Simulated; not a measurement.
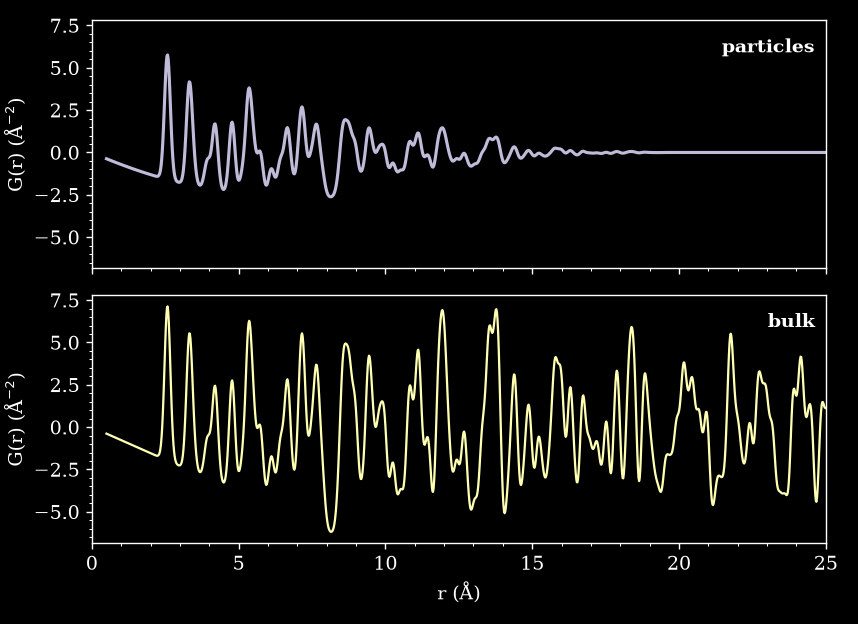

The curve is a calculated X-ray PDF: distances of the static structure, each pair weighted by the product of the atomic numbers (X-ray weights at Q = 0), broadened by Gaussians with σ = 0.10 Å, for spherical particles of FeSe with the bulk structure: the bulk G(r) is multiplied by the envelope of a sphere of diameter D, 1 − 3r/2D + r³/2D³, with no surface relaxation. The number density is 0.0612 atoms per Å³. Basis of the simulation: the end point of a relaxation with the program, DFT PBE, scalar-relativistic, plane waves, PAW; the starting structure was generated, so it need not be a known form of this composition.

Question: How large are the particles?

Answer: About 20 Å (2.0 nm): the signal is half of the bulk amplitude at r ≈ 6.9 Å and vanishes at r = D, fading from view somewhat earlier.

Question: Roughly how many atoms does one particle hold?

Answer: About 260 (number density 0.0612 Å⁻³ times πD³/6).

The PBE cell relaxation behind this (4 atoms in its input) took 3.2 min on 2 threads of Intel Xeon Platinum 8175M (Skylake/Cascade Lake), with a peak memory of 0.68 GiB. The host was shared, and the program was a development build.
